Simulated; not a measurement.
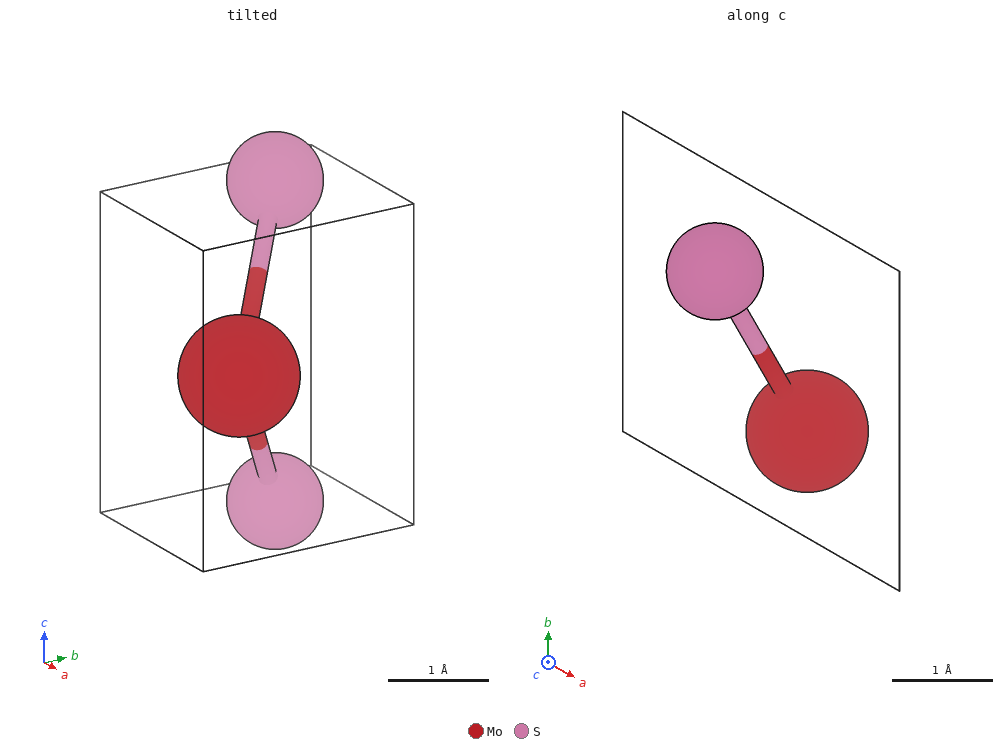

Ball-and-stick drawing of the structure, looking slightly off an axis and along the c axis. Thin lines show the conventional unit cell, with boundary atoms drawn in all their periodic places. Cell: a = 3.21 Å, b = 3.21 Å, c = 3.28 Å, α = 90.00°, β = 90.00°, γ = 120.00°.

Origin of the cell: a structure type filled with these elements by a generator (whether the compound takes this form wasn't checked). Earlier steps of the study, as a rule a relaxation of our own, may have changed the cell and positions, so they can lie some per cent off the listed ones. The program was used for an electronic-structure calculation on it.

**Notes on the structure:**

Its composition is MoS. The atoms follow space group P-6m2 (No. 187); the Bravais lattice is primitive hexagonal. The structure is of the kind named tungsten carbide (WC) type. It has 2 atoms to the cell (1 Mo, 1 S). Mo sits among six S in a trigonal prismatic arrangement at about 2.5 Å. Each S atom is coordinated by six Mo in a trigonal prismatic arrangement at about 2.5 Å. Some metal-metal contacts may not be counted. The bonds build a three-dimensional framework.

Run with DFT PBE, scalar-relativistic, plane waves, PAW and these settings: wavefunction cutoff 420 eV, an 18×18×18 mesh of k-points, Gaussian smearing of 0.1 eV, no spin polarisation.

**Classify it as metallic or gapped, with the value.**

No gap: in this calculation bands cross the Fermi level.

**Give the Bader charge of each element.**

Mo +0.95 e; S -0.95 e.

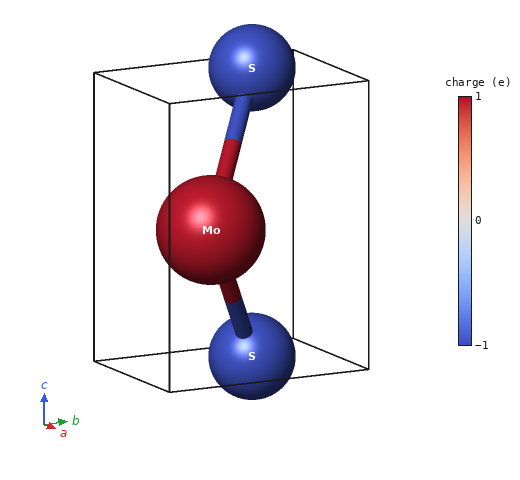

The atoms coloured by those charges. The run's cell of 2 atoms is drawn.

**Do the forces and the stress vanish for this geometry?**

Yes. All forces vanish to within 0.01 eV/Å. The pressure is 0.0 GPa, close to zero.

The PBE single point behind this (2 atoms in its input) took 96 s on one thread of Intel Xeon at 2.5 GHz (Skylake/Cascade Lake), with a peak memory of 0.49 GiB. Launch command: `dft run input.yaml --threads 1 --pin off --max-ram 2560MiB --backend cpu --events-out ev --progress --plain --runs-dir out`. The host was shared, and the program was a development build.
